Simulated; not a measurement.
## Electronic structure of CoSi₂ in real space

```
Co Si
1.0
     3.99948    0.00000    0.00000
    -1.99974    3.46365    0.00000
     0.00000    0.00000    9.43178
Co Si
2 4
Cartesian
  0.0000 2.3091 0.0000
  1.9998 1.1545 0.0000
  0.0000 0.0000 7.0669
  0.0000 0.0000 2.3648
  0.0000 0.0000 4.7159
  0.0000 0.0000 0.0000
```

Space group P6/mmm; a structure generated by program, which may or may not match a known phase; spin-polarised.

Level of theory: DFT PBE, scalar-relativistic, plane waves, PAW.

In a PAW calculation such maps are meaningful between the atoms, not at the nuclei.

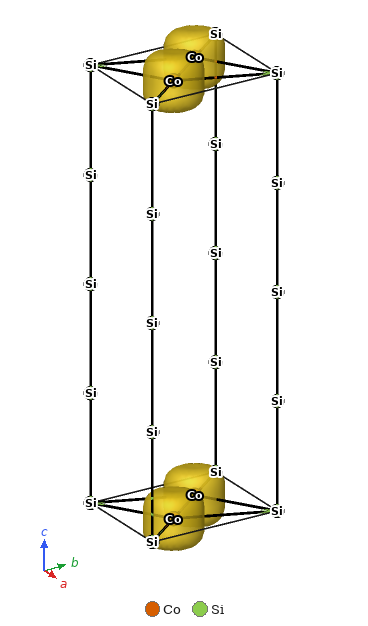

Figure 1. Isosurfaces of the spin density (up minus down) at +0.2 (yellow) and −0.2 e/Å³ (cyan), seen slightly off an axis. Sticks mark near contacts.

### Describe the spin distribution.

The largest spin moments sit on Co: +1.4 μB (×2) in one cell of 6 atoms: parallel moments (a ferromagnetic arrangement) in this solution. The cell of the calculation (6 atoms) carries 2.7 μB of net spin moment. Only one sign reaches the isovalue.

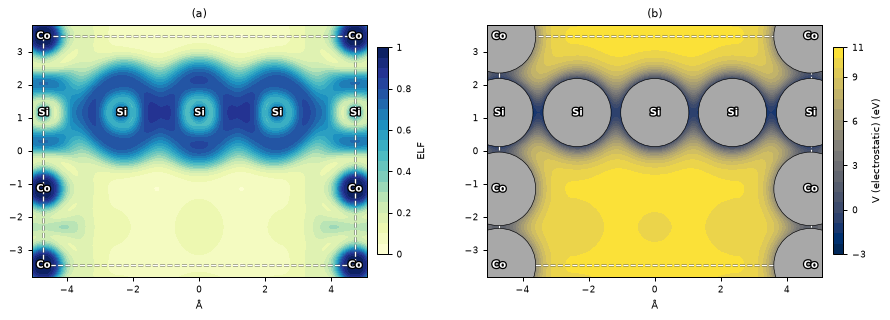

Figure 2. (a) ELF; (b) electrostatic potential (local pseudopotential plus Hartree) felt by an electron on the (110) plane of the conventional cell. Grey discs cover the atomic cores in the potential map.

### What do the fields say about this system?

- Atoms in the plane: Co and Si.
- Co–Si (2.31 Å): the ELF peaks at about 0.70 in the valence shell of Si, 0.9 Å from its nucleus, and is about 0.45 at the midpoint.
- Co–Co (2.31 Å): the ELF is about 0.25 at the midpoint: no shared electron pair shows on this line.
- Si–Si (2.35 Å): the ELF peaks at about 0.85 between the atoms.
- The ELF also peaks beside Si, away from the bonds: non-bonding electrons, paired or unpaired.
- The features right at Co lie inside the PAW spheres, where the map follows smoothed inner orbitals and isn't to be read closely.
- Outside the cores the potential energy rises away from the atoms and is highest about 2.5 Å from the nearest atoms; its zero is arbitrary.

### Does the calculation give a band gap?

It is gapless in this calculation (a metal or semimetal).

The PBE cell relaxation behind this (6 atoms in its input) took 92 s of wall time on one thread of AMD EPYC 9R45 (Zen 5), with a peak memory of 0.69 GiB. Launch command: `dft run input.yaml --threads 1 --pin off --max-ram 2560MiB --backend cpu --events-out ev --progress --plain --runs-dir out`. The host was shared with other jobs. The program was a development build.
